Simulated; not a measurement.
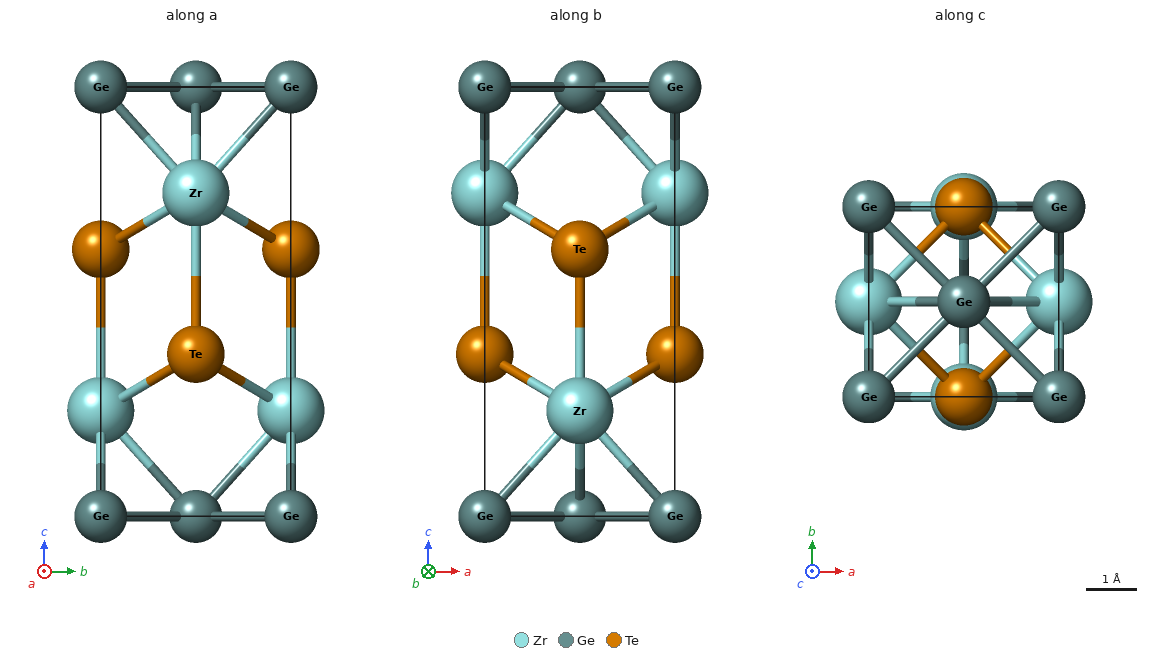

Crystal structure, ball-and-stick style, seen along the a axis, along the b axis and along the c axis. One conventional unit cell is outlined, and atoms on its boundary appear in each equivalent place.

The cell is given by a = 3.828 Å, b = 3.828 Å, c = 8.644 Å, α = 90.00°, β = 90.00°, γ = 90.00°.

The composition is ZrGeTe.

Identify the space group.

P4/nmm (No. 129), with Zr on 2c, Ge on 2a and Te on 2c.

What is the name of this structure type?

PbFCl type.

What is the topology of the bonding, in broad terms?

The bonds build a three-dimensional framework.

Starting structure: a structure type known for this compound. The atoms were relaxed in a fixed cell with DFT PBEsol, scalar-relativistic, plane waves, PAW.

The PBEsol relaxation behind this (6 atoms in its input) took 38 s of wall time on 4 threads of Intel Xeon at 2.5 GHz (Skylake/Cascade Lake), with a peak memory of 0.67 GiB. The host was shared, so the time is rough. The program was a development build.
